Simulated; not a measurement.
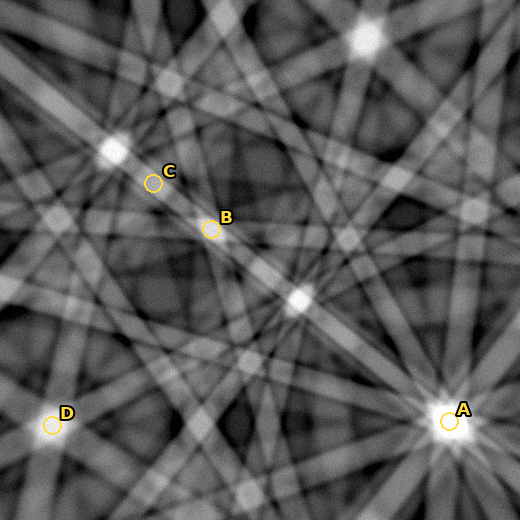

Simulated Kikuchi (electron backscatter) pattern at 10 kV: kinematic bands of width 2θ(Bragg) in gnomonic projection, seen from the camera side; the frame spans ±37° from its centre. Crystal: Ti, space group Pm-3n (No. 223), a = 5.189 Å. Structure: the input geometry of an electronic-structure calculation (not necessarily at equilibrium); the starting structure was generated, so it need not be a known form of this composition.

Pole A is [100] and pole B is [110].

### Index the poles C and D.

C is [230], 56.3° from A and 11.3° from B. D is [111], 54.7° from A and 35.3° from B.

### Which band joins A and B, and how wide is it?

It comes from the planes common to both zones. The strongest order is 0 0 2 with d = 2.595 Å, so the band is 2θ = 2.7° wide (λ = 0.1220 Å). Other orders of the same planes (0 0 4) lie on the same centre line with other widths.

Run time: the calculation behind this (8 atoms in its input) took 16 s (wall time) on 2 threads (processor not recorded). The program was a development build.
